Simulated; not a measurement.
```
Hf Te
1.0
     4.02921    0.00000    0.00000
    -2.01461    3.48940    0.00000
     0.00000    0.00000   31.35191
Hf Te
1 2
Direct
  0.00000 0.00000 0.28706
  0.33333 0.66667 0.34205
  0.66667 0.33333 0.23208
```

Started from the 1T monolayer prototype, which need not be the ambient phase.

These are results of DFT, HSE06, plane waves, PAW, not measurements.

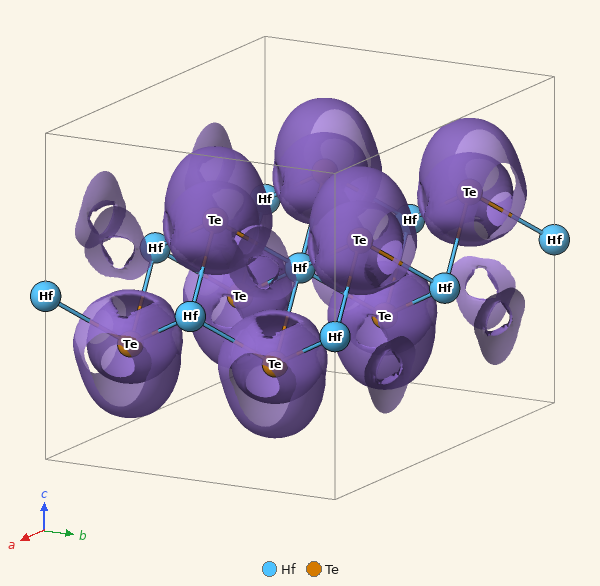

HfTe2 (slab). Isosurface of the ELF at 0.65 (purple), seen at an oblique angle. Only the valence region is drawn (cores and ρ < 0.01 e/Å³ removed). Sticks mark near contacts.

**Where are the electrons localised?**

The ELF exceeds this value in two regions wrapped around Te (the valence shell of each), counted in one cell of 3 atoms. Counts are for one cell; the picture repeats the cell along the surface. Along the contacts the grid gives the following. Hf–Te (2.90 Å): the ELF peaks at about 0.75 in the valence shell of Te, 1.3 Å from its nucleus, and is about 0.65 at the midpoint.

Time and hardware: the HSE06 single point behind this (3 atoms in its input) needed 2.8 min (wall time) on 4 threads of Arm Neoverse V2, with a peak memory of 5.1 GiB. The host was shared, and the program was a development build.
